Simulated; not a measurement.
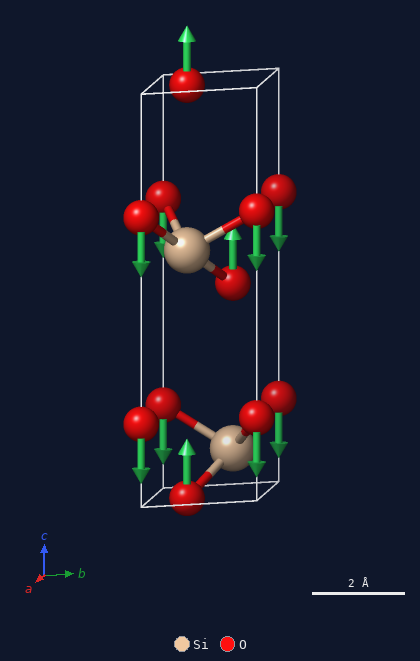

One vibrational mode of a crystal of SiO2 (a generated structure) at the zone centre. Displacements are drawn as green arrows; their common scale and sign are arbitrary. Style: ball-and-stick. Shown: the cell of the calculation, slightly off an axis.

Computed with an electronic-structure code, DFT PBE+D3(BJ), scalar-relativistic, plane waves, PAW.

Input file:
```yaml
crystal:
  lattice:
    - [2.6869679503, 0.0, 0.0]
    - [-1.3434839752, 2.3269825041, 0.0]
    - [0.0, 0.0, 9.171493105]
  atoms:
    - { symbol: Si, position: [0.3333333333, 0.6666666667, 0.101114011] }
    - { symbol: Si, position: [0.6666666667, 0.3333333333, 0.601114011] }
    - { symbol: O, position: [0.0, 0.0, 0.2008763838] }
    - { symbol: O, position: [0.6666666667, 0.3333333333, 0.0012939452] }
    - { symbol: O, position: [0.0, 0.0, 0.7008763838] }
    - { symbol: O, position: [0.3333333333, 0.6666666667, 0.5012939452] }
basis:
  ecutwfc: 420
kpoints:
  mp_grid: { grid: [12, 12, 4] }
hamiltonian:
  xc: pbe
  dispersion: d3bj
scf:
  occupations: { method: fixed }
output:
  eigenvalues: true
phonons:
  method: dfpt
  dielectric: true
  rigid_motions: translations
  eigenvectors: true
  qmesh: [3, 3, 1]
  temperatures: { t_max: 1000, t_step: 100 }
  qpath:
    path:
      - [[0.0, 0.0, 0.0], [0.5, 0.0, 0.0], [0.33333333, 0.33333333, 0.0], [0.0, 0.0, 0.0], [0.0, 0.0, 0.5], [0.5, 0.0, 0.5], [0.33333333, 0.33333333, 0.5], [0.0, 0.0, 0.5]]
      - [[0.5, 0.0, 0.5], [0.5, 0.0, 0.0]]
      - [[0.33333333, 0.33333333, 0.5], [0.33333333, 0.33333333, 0.0]]
    npoints: 8
```

Command:
```bash
dft run input.yaml --threads 1 --pin off --max-ram 2560MiB --backend cpu --events-out ev --progress --plain --runs-dir out
```

Frequencies are those without the non-analytic (LO–TO) term.

Give the symmetry, activity and frequency of this mode.

Answer. This is the A₁ mode at 693 cm⁻¹, optical level 7 of 9, counted from below (close levels taken together), infrared- and Raman-active by symmetry. The Si atoms stay at rest; the O (2a) sublattice moves against the O (2b) sublattice, along c.

The PBE+D3(BJ) phonon run behind this needed 9.4 min of wall time on one thread of Intel Xeon Platinum 8488C (Sapphire Rapids), with a peak memory of 1.2 GiB. The host was shared, so the time is rough. The program was a development build.
